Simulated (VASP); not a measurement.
# Si: a changed input and its effect

System: Si (6 atoms in the cell).
Method of run 1: Kohn-Sham DFT of a periodic cell, PBEsol, VASP PAW PBE potentials, recommended, no spin polarisation (VASP 6.6.1).

The structure was built on a prototype by a generator; it need not be a known phase. 

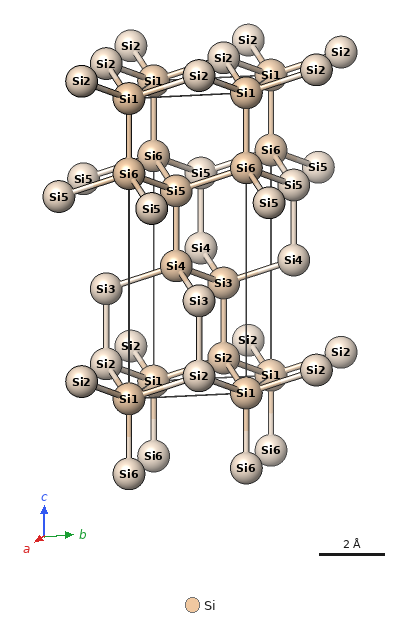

**Figure 1.** The structure as given in the input (ball-and-stick view of the cell of the calculation, seen slightly off an axis; neighbours outside the cell are drawn fainter; atoms are numbered from 1 in the order of the input).

INCAR, run 1:
```
  PREC = Accurate
  ENCUT = 520
  EDIFF = 1E-6
  ISMEAR = 0
  SIGMA = 0.05
  LREAL = F
  LASPH = T
  NELM = 100
  ALGO = Fast
  ISIF = 2
  LWAVE = F
  LCHARG = F
  GGA = PS
  NBANDS = 21
```

KPOINTS, run 1:
```
regular mesh
0
Gamma
  12 12 4
```

POSCAR, run 1:
```
Si
1.0
    3.8402969286      0.0000000000      0.0000000000
   -1.9201484643      3.3257946983      0.0000000000
    0.0000000000      0.0000000000      9.4134088893
Si
6
Direct
    0.0000000000      0.0000000000     -0.0000447053
    0.3333333333      0.6666666667      0.0833780386
    0.3333333333      0.6666666667      0.3332886281
    0.6666666667      0.3333333333      0.4167113719
    0.6666666667      0.3333333333      0.6666219614
    0.0000000000      0.0000000000      0.7500447053
```

Command:
```bash
cat potpaw_PBE.64/Si/POTCAR > POTCAR
mpirun -np 1 vasp_std > vasp.out
```

Hardware: 1 thread of AMD EPYC (Zen 5), 450 GiB of memory available, shared host.

OSZICAR and lines of OUTCAR (run 1):
```
N       E                     dE             d eps       ncg     rms          rms(c)
DAV:   1     0.412721612535E+02    0.41272E+02   -0.91371E+03  2898   0.921E+02
DAV:   2    -0.317357014219E+02   -0.73008E+02   -0.69750E+02  3653   0.136E+02
DAV:   3    -0.351061337958E+02   -0.33704E+01   -0.33447E+01  3800   0.266E+01
DAV:   4    -0.351471798313E+02   -0.41046E-01   -0.40999E-01  3771   0.364E+00
DAV:   5    -0.351477698057E+02   -0.58997E-03   -0.58994E-03  3735   0.427E-01    0.860E+00
RMM:   6    -0.346863574107E+02    0.46141E+00   -0.18460E-01  2912   0.168E+00    0.516E+00
RMM:   7    -0.344764602308E+02    0.20990E+00   -0.42765E-01  3085   0.267E+00    0.286E-01
RMM:   8    -0.344787450438E+02   -0.22848E-02   -0.32828E-02  3198   0.915E-01    0.146E-01
RMM:   9    -0.344796953168E+02   -0.95027E-03   -0.82166E-03  3467   0.423E-01    0.154E-01
RMM:  10    -0.344798212337E+02   -0.12592E-03   -0.13630E-03  3394   0.208E-01    0.802E-02
RMM:  11    -0.344798724728E+02   -0.51239E-04   -0.43591E-04  3347   0.118E-01    0.316E-02
RMM:  12    -0.344798731784E+02   -0.70562E-06   -0.76282E-05  3515   0.543E-02    0.482E-02
RMM:  13    -0.344798755963E+02   -0.24180E-05   -0.18157E-05  3626   0.249E-02    0.631E-02
RMM:  14    -0.344798767608E+02   -0.11644E-05   -0.44680E-06  2929   0.128E-02    0.248E-02
RMM:  15    -0.344798764484E+02    0.31239E-06   -0.12516E-06  2007   0.646E-03
   1 F= -.34479876E+02 E0= -.34479876E+02  d E =-.549148E-11
[... from OUTCAR:]
  free energy    TOTEN  =       -34.47987645 eV
  energy without entropy =      -34.47987645  energy(sigma->0) =      -34.47987645
 E-fermi :   5.9891     XC(G=0):  -9.5502     alpha+bet :-11.9695
  free  energy   TOTEN  =       -34.4798764484 eV
  energy  without entropy=      -34.4798764484  energy(sigma->0) =      -34.47987645
```

The input of run 2 differs as follows (lines with − go, lines with + come):
```diff
+  LCHARG = T
+  LELF = T
+  LVHAR = T
-  LCHARG = F
-regular mesh
+k-points
-    0.0000000000      0.0000000000      9.4134088893
+    0.0000000000      0.0000000000      9.4067679359
-    0.0000000000      0.0000000000     -0.0000447053
-    0.3333333333      0.6666666667      0.0833780386
-    0.3333333333      0.6666666667      0.3332886281
-    0.6666666667      0.3333333333      0.4167113719
-    0.6666666667      0.3333333333      0.6666219614
-    0.0000000000      0.0000000000      0.7500447053
+    0.0000000000      0.0000000000      0.0000000000
+    0.3333333333      0.6666666667      0.0833333333
+    0.3333333333      0.6666666667      0.3333333333
+    0.6666666667      0.3333333333      0.4166666667
+    0.6666666667      0.3333333333      0.6666666667
+    0.0000000000      0.0000000000      0.7500000000
```

What does this change do to the results?

With the same functional and potentials, run 2 lies 0.02 meV per atom higher. The SCF takes 14 iterations against 15. The plane waves at Γ go from 3268.0 to 3258.0.

OSZICAR and lines of OUTCAR (run 2):
```
N       E                     dE             d eps       ncg     rms          rms(c)
DAV:   1     0.416653528972E+02    0.41665E+02   -0.91329E+03  2898   0.921E+02
DAV:   2    -0.317808798477E+02   -0.73446E+02   -0.69820E+02  3700   0.137E+02
DAV:   3    -0.351077257096E+02   -0.33268E+01   -0.33038E+01  3752   0.266E+01
DAV:   4    -0.351484012577E+02   -0.40676E-01   -0.40623E-01  3795   0.362E+00
DAV:   5    -0.351489594537E+02   -0.55820E-03   -0.55816E-03  3784   0.417E-01    0.861E+00
RMM:   6    -0.346865919095E+02    0.46237E+00   -0.18522E-01  2909   0.169E+00    0.517E+00
RMM:   7    -0.344763899227E+02    0.21020E+00   -0.42906E-01  3090   0.267E+00    0.286E-01
RMM:   8    -0.344786534764E+02   -0.22636E-02   -0.32843E-02  3191   0.914E-01    0.146E-01
RMM:   9    -0.344796084739E+02   -0.95500E-03   -0.82216E-03  3466   0.423E-01    0.153E-01
RMM:  10    -0.344797314848E+02   -0.12301E-03   -0.13682E-03  3392   0.208E-01    0.733E-02
RMM:  11    -0.344797793002E+02   -0.47815E-04   -0.43062E-04  3366   0.117E-01    0.236E-02
RMM:  12    -0.344797831786E+02   -0.38784E-05   -0.70510E-05  3575   0.524E-02    0.246E-02
RMM:  13    -0.344797829773E+02    0.20131E-06   -0.16448E-05  3522   0.236E-02    0.614E-02
RMM:  14    -0.344797835161E+02   -0.53878E-06   -0.39551E-06  2748   0.126E-02
   1 F= -.34479784E+02 E0= -.34479784E+02  d E =-.200318E-11
[... from OUTCAR:]
  free energy    TOTEN  =       -34.47978352 eV
  energy without entropy =      -34.47978352  energy(sigma->0) =      -34.47978352
 E-fermi :   6.0012     XC(G=0):  -9.5530     alpha+bet :-11.9779
  free  energy   TOTEN  =       -34.4797835161 eV
  energy  without entropy=      -34.4797835161  energy(sigma->0) =      -34.47978352
```

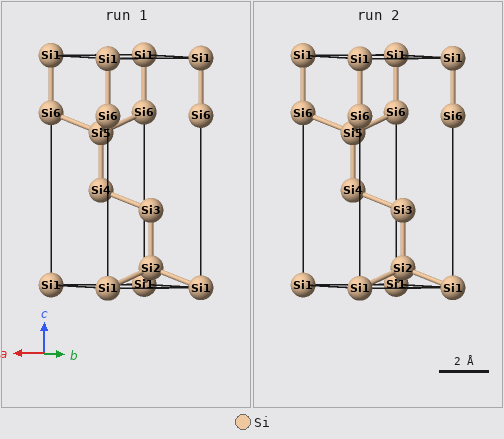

**Figure 2.** The two input geometries at one scale (ball-and-stick view of the cell of the calculation, seen at an oblique angle). No atom moves by more than 0.005 Å relative to the cell. The volume changes by −0.1 %, with a = b stay at 3.840 Å, c 9.413 → 9.407 Å (−0.1 %).

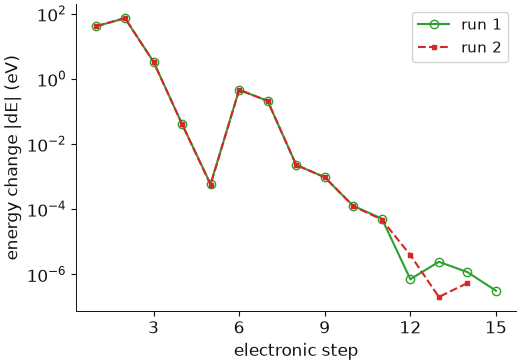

**Figure 3.** Convergence of the two runs: energy change |dE| against the electronic step. Run 1 takes 15 steps in all, and run 2 takes 14.

The two runs side by side:

| quantity | run 1 | run 2 |
| --- | --- | --- |
| outcome | converged | converged |
| free energy per atom (eV) | −5.7466 | −5.7466 |
| gap on the mesh (eV) | 0.50 | 0.50 |
| pressure (GPa) | 0.17 | 0.24 |
| volume per atom (Å³) | 20.04 | 20.02 |
| largest force (eV/Å) | 0.003 | 0.000 |
| SCF iterations | 15 | 14 |
| irreducible k-points | 69 | 69 |
| plane waves at Γ | 3268 | 3258 |

Of two timed runs behind this (PBEsol single point; inputs of 6 atoms), the shorter needed 96 s of wall time and the longer 1.7 min, on one MPI rank of AMD EPYC 9R45 (Zen 5). The machines were shared with other jobs, which can slow a run.
